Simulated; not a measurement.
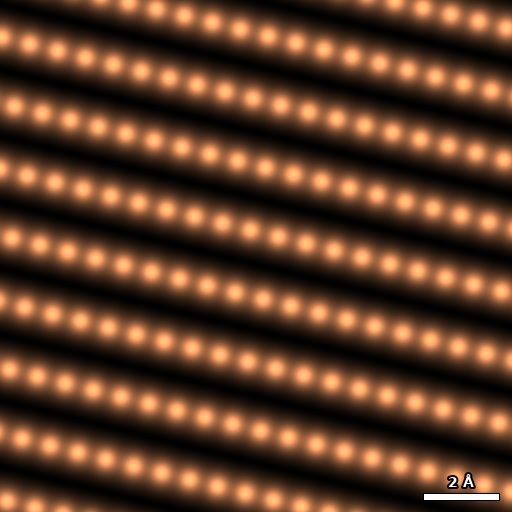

Projected-potential map of a crystal. Computed as the sum of neutral-atom potentials (tabulated electron scattering factors, B = 0.3 Å²) projected along the beam and smoothed by 0.25 Å; brighter is more positive. The display is stretched by a gamma of 0.7; percentages refer to the linear signal.

Give the net of the columns and its spacings.

Answer. The pattern repeats on a rectangular net of 0.8 × 1.8 Å.

What is the plane group of the image?

Answer. p2mm: mirror lines in two perpendicular directions, with twofold points where they cross.

How many columns does the smallest repeating cell hold, and how many levels of brightness?

Answer. 1 column in the primitive cell of 1.4 Å², all of one brightness.

The crystal is Co (Fm-3m, No. 225) seen along [210]. Model: coordinates from a relaxation with DFT r2SCAN, scalar-relativistic, plane waves, PAW; the starting structure was generated, so it need not be a known form of this composition.

The r2SCAN cell relaxation behind this took 21 s (wall time) on 4 threads (processor not recorded). The program was a development build.
